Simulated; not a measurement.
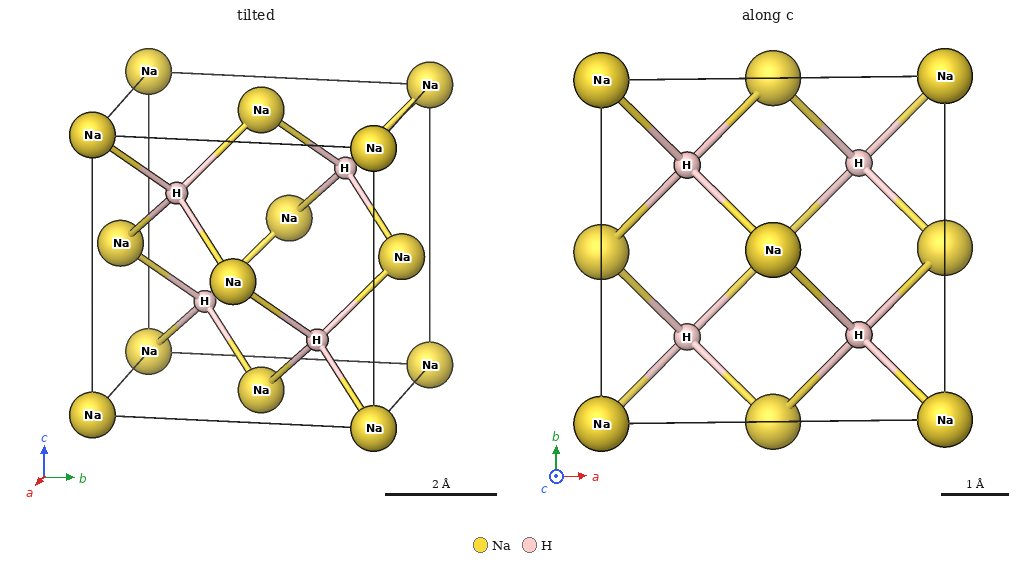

Shown here is a ball-and-stick view of the crystal, taken slightly off an axis and along the c axis. Atoms at the boundary of the drawn cell (a repeat of the simulation cell) (the box) are drawn once for each face, edge or corner they touch.

NaH, a = 5.194 Å, b = 5.194 Å, c = 5.194 Å, α = 90.00°, β = 90.00°, γ = 89.30°. Strictly the space group is Imm2 (No. 44, within 0.01 Å). It is a distorted form of a face-centred cubic structure, space group F-43m (No. 216) within 0.25 Å: zinc blende (sphalerite type). Origin of the cell: a structure type filled with these elements by a generator (whether the compound takes this form wasn't checked). The cell was then strained or its atoms displaced on purpose. The program was used for an electronic-structure calculation on it.

This one geometry was computed with an electronic-structure code (DFT, plane waves, PAW) at three levels of theory: HSE06, r2SCAN and PBE. It was relaxed with r2SCAN and then strained.

Question: How does the band gap change with the level of theory?

Answer: PBE: a gap of 3.58 eV, indirect; r2SCAN: a gap of 4.02 eV, indirect; HSE06: a gap of 4.59 eV, indirect.

Question: Collect the results in a table.

Answer:
| level | cutoff (eV) | k-mesh of the run's cell | gap (eV) | pressure (GPa) |
| --- | --- | --- | --- | --- |
| HSE06 | 420 | 6×6×6 | 4.59 | 0.1 |
| r2SCAN | 500 | 8×8×8 | 4.02 | 0.0 |
| PBE | 420 | 8×8×8 | 3.58 | 0.2 |

Gaps are taken on the k-mesh, the band path or extra points of each run.

Wall-clock times with 2 atoms in the input: PBE single point, 2 s; r2SCAN single point, 4.4 s; HSE06 single point, 30 s. They ran on 4 threads (processor not recorded). Launch command: `dft run input.yaml --threads 4 --pin off --max-ram 3686MiB --backend cpu --events-out ev --progress --plain --runs-dir out`. The times give a sense of scale, and aren't a controlled comparison. The program was a development build.
